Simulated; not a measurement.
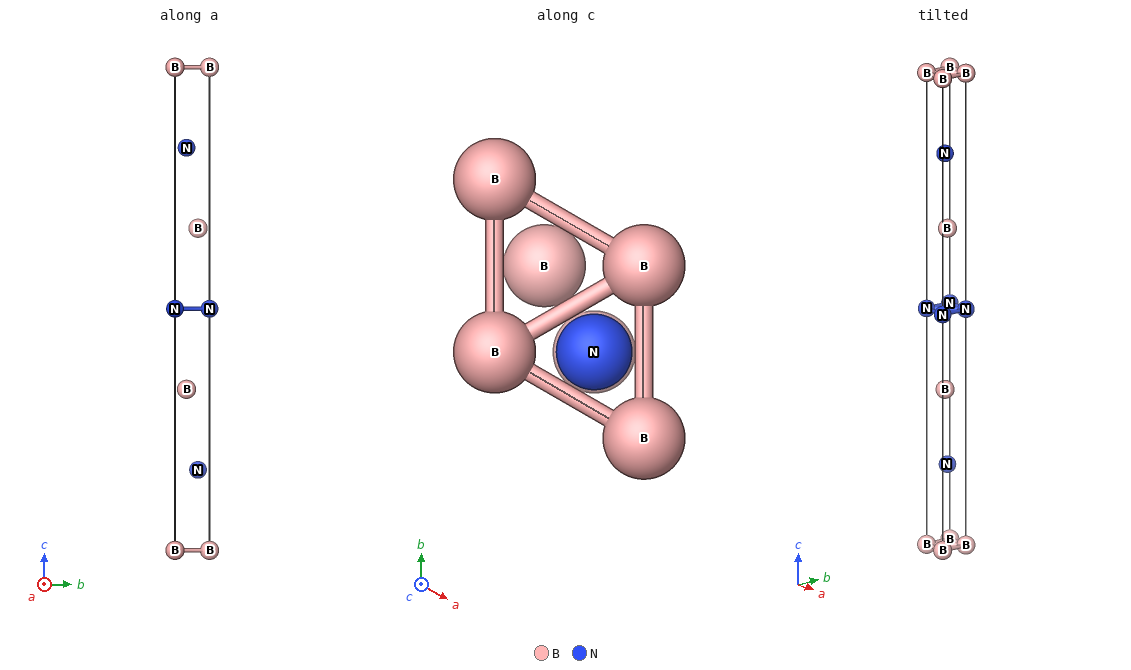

Drawn in the ball-and-stick manner and seen along the a axis, along the c axis and slightly off an axis. The lines enclose the conventional unit cell; boundary atoms appear with their images. Cell: a = 1.816 Å, b = 1.816 Å, c = 22.010 Å, α = 90.00°, β = 90.00°, γ = 120.00°.

What is this?

The stoichiometry is BN. Space group: R-3m (No. 166). Lattice: rhombohedral (trigonal R). The cell comprises 3 formula units: 3 B, 3 N. The B atoms are each bonded to six B at about 1.8 Å. The N atoms are each bonded to six N at about 1.8 Å. The contacts within bonding distance build B and N layers parallel to (001).

Source of the structure: a textbook structure type filled with these elements (whether it is the usual form wasn't checked). Earlier steps of the study may have refined or changed the cell and positions. It was set up as input for a calculation with the program.

Cost: the PBE cell relaxation behind this (2 atoms in its input) was stopped at its time limit after 3.8 min of wall time on one thread of Arm Neoverse V1, with a peak memory of 1.2 GiB. The host was shared with other jobs. The program was a development build.
